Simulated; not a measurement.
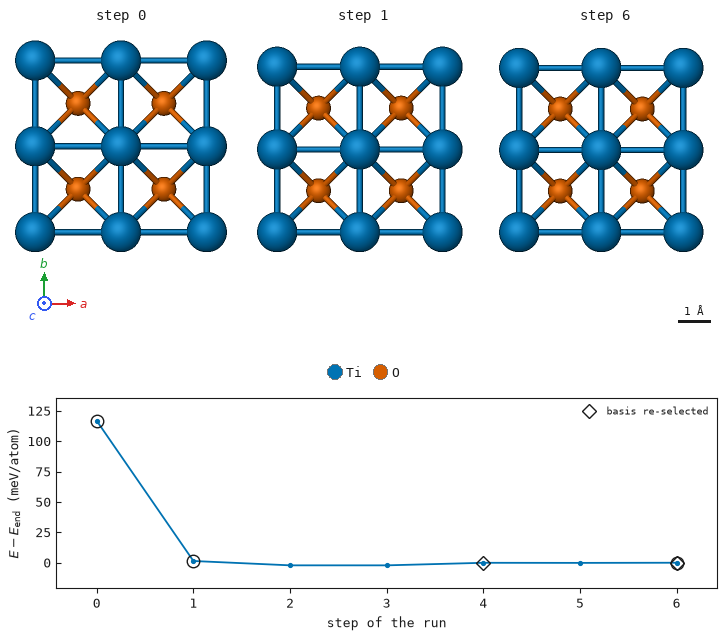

Frames of a relaxation of crystalline TiO (a generated structure, set up in Pm-3m), marked on the history of the run. Style: ball-and-stick. Shown: the cell of the calculation, repeated 2 × 2 × 1 with one cell outlined, along the c axis.

The run lets cell and atoms move.

Method: Kohn-Sham DFT of a periodic cell, HSEsol, built-in PAW.

Input file:
```yaml
crystal:
  lattice:
    - [2.70834008, 0.0, 0.0]
    - [0.0, 2.70834008, 0.0]
    - [0.0, 0.0, 2.70834008]
  atoms:
    - { symbol: Ti, position: [0.0, 0.0, 0.0] }
    - { symbol: O, position: [0.5, 0.5, 0.5] }
hamiltonian:
  xc:
    exchange: hjs_pbesol
    correlation: pbesol
    exx: { coeff: 0.25, omega: 0.207 }
  pseudopotentials: { kind: paw }
kpoints:
  mp_grid: { grid: [5, 5, 5] }
scf:
  occupations: { method: fermi_dirac, width: 0.05 }
output:
  forces: true
  stress: true
  eigenvalues: true
relax:
  f_tol: 0.01
  max_steps: 40
  cell: { stress_tol: 0.05 }
```

Command:
```bash
dft run input.yaml --threads 2 --pin off --max-ram 5632MiB --backend cpu --events-out ev --progress --plain --runs-dir out
```

Q: Describe the path.

A: After 4 accepted moves (6 points after the start) the energy has fallen by 117 meV per atom. All forces vanish by symmetry, so only the cell relaxes. Pressure: −26.83 GPa at the start and 0.00 GPa at the end. At 2 points the geometry stayed and the basis and grid were re-selected for the new cell (energy shift of 2.1 meV per atom at most each time). No atom moves by more than 0.005 Å relative to the cell. The drawn cell changes as follows: a = b = c 2.708 → 2.591 Å (−4.3 %); the volume changes by −12.5 %. Among the contacts that change: Ti–Ti 2.708 → 2.591 Å, O–Ti 2.345 → 2.244 Å. The space group stays Pm-3m (No. 221). The run took 44 s on 2 threads of Arm Neoverse V1, with other jobs on the host, peak memory 0.62 GiB. Energy changes below include the shifts from bases selected anew. From step 0 to 1: volume −10.5 %, energy −115 meV per atom. From step 1 to 6: volume −2.2 %, energy −1.4 meV per atom.

| step | E − E(0), meV/atom | pressure, GPa | volume, Å³/atom | note |
| --- | --- | --- | --- | --- |
| 0 | 0.00 | -26.83 | 9.933 |  |
| 1 | -115.37 | -5.21 | 8.886 |  |
| 2 | -118.95 | 1.29 | 8.666 |  |
| 3 | -118.96 | -0.04 | 8.709 |  |
| 4 | -116.85 | -0.50 | 8.709 | same geometry, new basis |
| 5 | -116.93 | 0.00 | 8.693 |  |
| 6 | -116.80 | 0.00 | 8.693 | same geometry, new basis |

Limits of the set-up: the k-point mesh may be coarse for a cell with partly filled bands.
